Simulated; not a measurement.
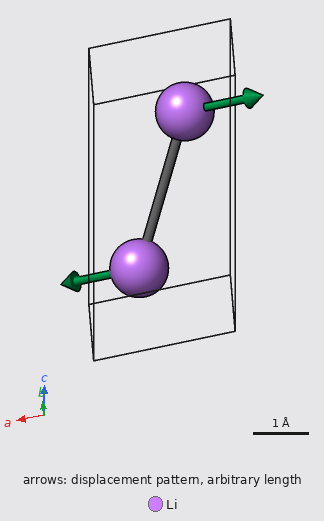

The lowest optical mode of crystalline Li (a generated structure), space group P6₃/mmc (No. 194), at the zone centre. The green arrows give the relative displacements of the atoms. Style: ball-and-stick. Shown: the conventional cell, from a free direction. Lengths and directions refer to the drawn axes.

Method: DFT PBE, scalar-relativistic, plane waves, PAW.

The input:
```yaml
crystal:
  lattice:
    - [1.5290069828, -2.6479616469, 0.0106735377]
    - [1.5290069828, 2.6479616469, 0.0106735377]
    - [-0.0353980205, 0.0, 5.0098303451]
  atoms:
    - { symbol: Li, position: [0.3333221421, 0.6666778579, 0.25] }
    - { symbol: Li, position: [0.6666778579, 0.3333221421, 0.75] }
basis:
  ecutwfc: 420
kpoints:
  mp_grid: { grid: [20, 20, 12] }
hamiltonian:
  xc: pbe
scf:
  occupations: { method: fermi_dirac, width: 0.15 }
output:
  eigenvalues: true
phonons:
  method: dfpt
  eigenvectors: true
```

Launched with:
```bash
dft run input.yaml --threads 1 --pin off --max-ram 2560MiB --backend cpu --events-out ev --progress --plain --runs-dir out
```

The frequencies depend somewhat on the k-mesh and the smearing.

**Is this crystal at a minimum with respect to the drawn distortion?**

Yes: this softest mode has a real frequency, and so have all others here. That speaks for this wave vector alone: the rest of the zone isn't judged here. This is the E₂g mode (doubly degenerate; one member of the set is drawn) at 124 cm⁻¹, the lowest optical level, Raman-active by symmetry. All motion is along a; atoms of one kind move against one another, with no net shift of their sublattice.

Cost: the PBE phonon run behind this took 66 s of wall time on one thread of Arm Neoverse V2, with a peak memory of 1.2 GiB. The host was shared with other jobs. The program was a development build.
